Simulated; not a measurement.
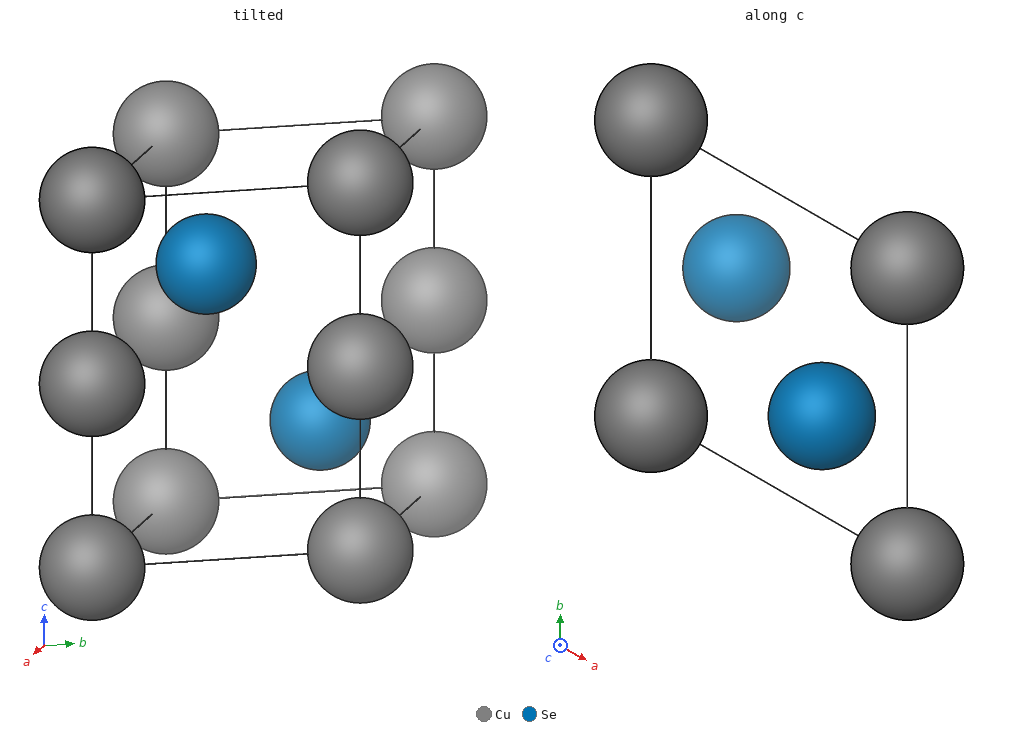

Shown here is a spheres-only view of the crystal, taken slightly off an axis and along the c axis. Atoms at the boundary of the conventional unit cell (the box) are drawn once for each face, edge or corner they touch.

CuSe, nickel arsenide (NiAs) type, space group P6_3/mmc (No. 194), a = 3.870 Å, b = 3.870 Å, c = 5.301 Å, α = 90.00°, β = 90.00°, γ = 120.00°. The structure was taken from a structure type filled with these elements by a generator (whether the compound takes this form wasn't checked). Earlier steps of the study, as a rule a relaxation of our own, may have changed the cell and positions, so they can lie some per cent off the listed ones. It went into a calculation with the program.

This one geometry was computed with an electronic-structure code (DFT, plane waves, PAW) at five levels of theory: PBEsol, LDA, PBE, PBE with spin-orbit coupling and r2SCAN.

> Which level gives the highest pressure at this volume, and what does that say about its equilibrium volume?

Highest: PBE (0.0 GPa) and PBE with spin-orbit coupling (0.1 GPa), which points to the largest equilibrium volume. Lowest, with the smallest volume: LDA (-8.1 GPa). Levels within 0.5 GPa of each other can't be told apart.

> How does the band gap change with the level of theory?

All levels give a metal.

> Collect the results in a table.

| level | cutoff (eV) | k-mesh of the run's cell | gap (eV) | pressure (GPa) |
| --- | --- | --- | --- | --- |
| PBEsol | 420 | 10×10×6 | metal | -5.1 |
| LDA | 420 | 10×10×6 | metal | -8.1 |
| PBE | 420 | 10×10×6 | metal | 0.0 |
| PBE with spin-orbit coupling | 420 | 10×10×6 | metal | 0.1 |
| r2SCAN | 500 | 10×10×6 | metal | -2.1 |

Gaps are taken on the k-mesh or band path of each run.

Wall time of the runs with 4 atoms in the input: PBE single point, 4 s; LDA single point, 11 s; PBEsol single point, 12 s; r2SCAN single point, 76 s; PBE single point with spin-orbit coupling, 2.5 min. They ran on 2 threads of Arm Neoverse V1. Launch command: `dft run input.yaml --threads 2 --pin off --max-ram 2662MiB --backend cpu --events-out ev --progress --plain --runs-dir out`. Each time covers all that its run computed. The hosts were shared with other jobs. The program was a development build.
